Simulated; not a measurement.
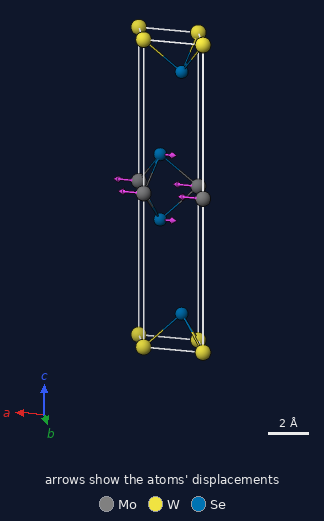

Phonons of a crystal of MoWSe4 (a generated structure), space group P-6m2 (No. 187), at the zone centre. The optical levels lie at 1 (×2), 7, 162 (×2), 168 (×2), 235, 239 (×2), 241, 277 (×2), 298, 343 cm⁻¹. One mode is drawn. The pink arrows give the relative displacements of the atoms. A ball-and-stick model of the cell of the calculation, seen from a free direction.

These are results of DFT PBE, scalar-relativistic, plane waves, PAW, not measurements. (plane-wave cutoff 420 eV; k-point mesh 12 × 12 × 2; occupations fixed; no spin polarisation)

Frequencies are those without the non-analytic (LO–TO) term.

### Which of these frequencies is the drawn mode's?

The level at 277 cm⁻¹. This is the E′ mode (doubly degenerate; one member of the set is drawn), optical level 8 of 10, counted from below, infrared- and Raman-active by symmetry. The W and Se (2h) atoms stay at rest; the Mo sublattice moves against the Se (2i) sublattice, along a; the kinetic energy is shared as Mo 62 %, Se 38 %. Its infrared intensity is 2.4 (D/Å)²/amu for the set.

Limits of the set-up: without a dispersion correction the spacing of layers or molecules that only dispersion holds together is unreliable.

Time and hardware: the PBE phonon run behind this took 8.5 min of wall time on 4 threads of Intel Xeon Gold 6455B (Sapphire Rapids), with a peak memory of 3.2 GiB. Command: `dft run input.yaml --threads 4 --pin off --max-ram 8192MiB --backend cpu --events-out ev --progress --plain --runs-dir out`. The host was shared with other jobs. The program was a development build.
